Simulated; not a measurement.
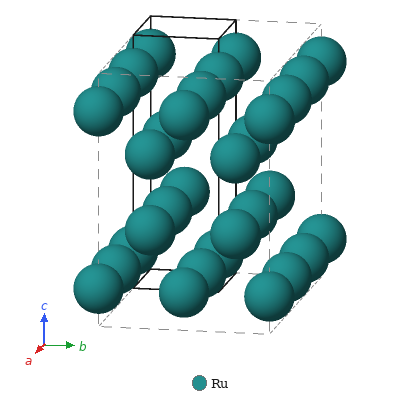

Ru, space group I4/mmm (No. 139), a = 2.728 Å, b = 2.728 Å, c = 8.129 Å, α = 90.00°, β = 90.00°, γ = 90.00°. Source: the end point of a relaxation with the program, DFT r2SCAN, scalar-relativistic, plane waves, PAW; the starting structure was generated, so it need not be a known form of this composition. Forms under 0.4 % of the area are left out.

Estimate the growth shape by the BFDH rule (face distance proportional to 1/d, absences counted).

The forms computed, by share of the surface:

| form | faces | d (Å) | share of area (%) |
| --- | --- | --- | --- |
| {101} | 8 | 2.586 | 61.4 |
| {002} | 2 | 4.065 | 36.2 |
| {110} | 4 | 1.929 | 2.5 |

Widths along a, b and c stand as 1.00 : 1.00 : 0.60.

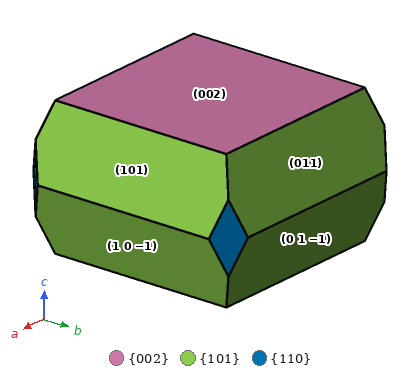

The computed shape, faces indexed. The rule is geometric and ignores bonding and growth conditions.

Run time: the r2SCAN cell relaxation behind this (2 atoms in its input) took 3 min of wall time on one thread (processor not recorded). The program was a development build.
